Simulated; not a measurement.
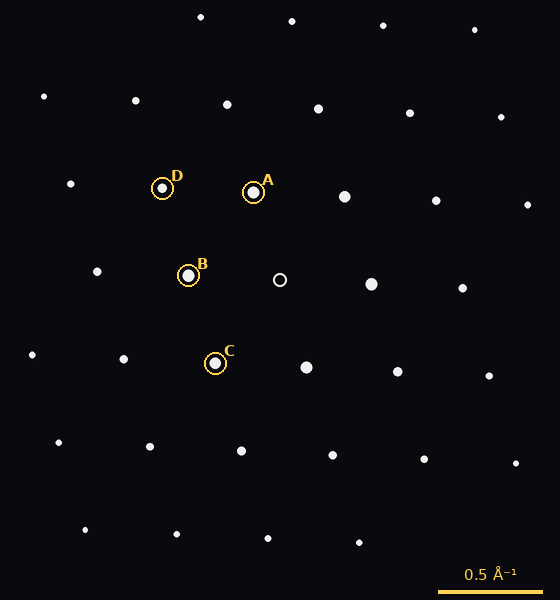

Computed electron diffraction pattern, 200 kV, single scattering only, B = 0.5 Å². The zone axis points towards the electron source and the pattern is seen from the source side.

Re, space group Fm-3m (No. 225), a = 3.925 Å. Structure: the geometry relaxed with DFT, revPBE, plane waves (420 eV) with PAW, scalar-relativistic; the starting structure was generated, so it need not be a known form of this composition.

Spot A is indexed -1 1 -1 and spot B -1 1 1.

Q: Index the other marked spots.

A: C = −A + B = 0 0 2 (d = 1.963 Å). D = A + B = -2 2 0 (d = 1.388 Å).

Q: Which zone axis is this?

A: The cross product of A and B is parallel to [110]; every spot obeys hu + kv + lw = 0.

Cost: the revPBE relaxation behind this took 2.1 s on 2 threads (processor not recorded). The program was a development build.
